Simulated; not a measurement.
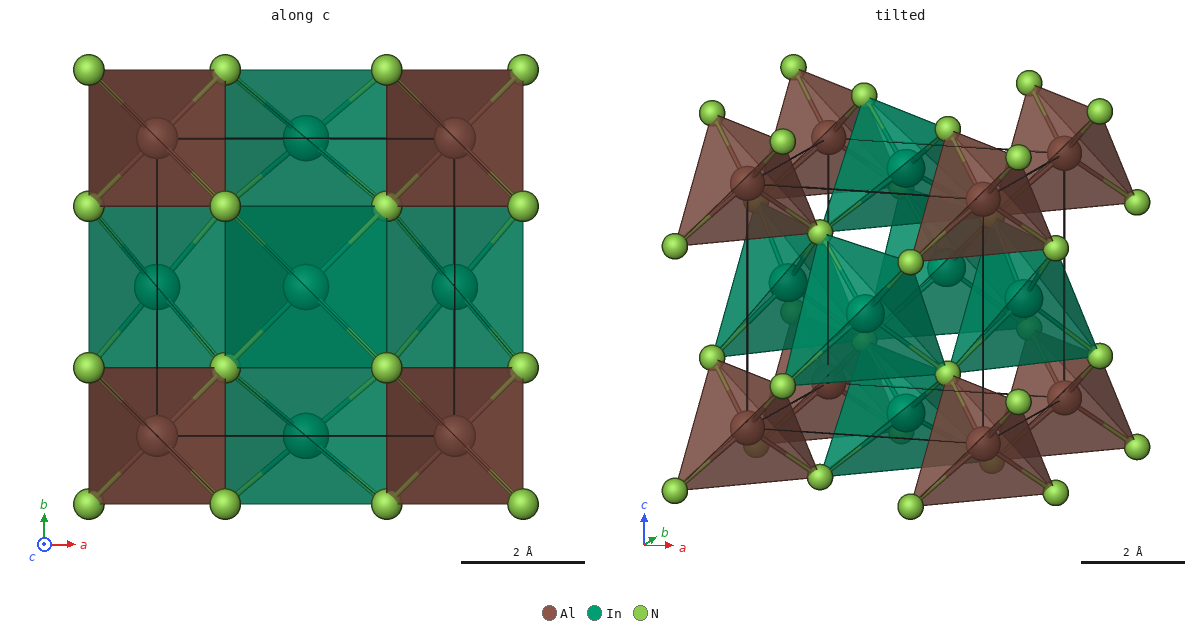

We look at a polyhedral model of the crystal along the c axis and slightly off an axis. The parallelepiped is the conventional unit cell. Some neighbours outside the box are added.

AlIn3N4, space group P-43m (No. 215), a = 4.88 Å, b = 4.88 Å, c = 4.88 Å, α = 90.00°, β = 90.00°, γ = 90.00°.

Calculation details: unnamed code, DFT PBE, scalar-relativistic, plane waves, PAW; a basis cut at 420 eV, an 8×8×8 mesh of k-points, Gaussian smearing of 0.02 eV, no spin polarisation.

Question: Predict the gap.

Answer: A semiconductor at this level, with a gap of 0.42 eV on the k-mesh (the true edges may lie between mesh points, so the gap can be somewhat smaller).

The initial geometry was a structure type filled with these elements by a generator (whether the compound takes this form wasn't checked). The picture shows the end point of a geometry optimisation with DFT PBE, scalar-relativistic, plane waves, PAW.

The PBE cell relaxation behind this (8 atoms in its input) needed 13 s on one thread of AMD EPYC 9R45 (Zen 5), with a peak memory of 0.46 GiB. The host was shared with other jobs. The program was a development build.
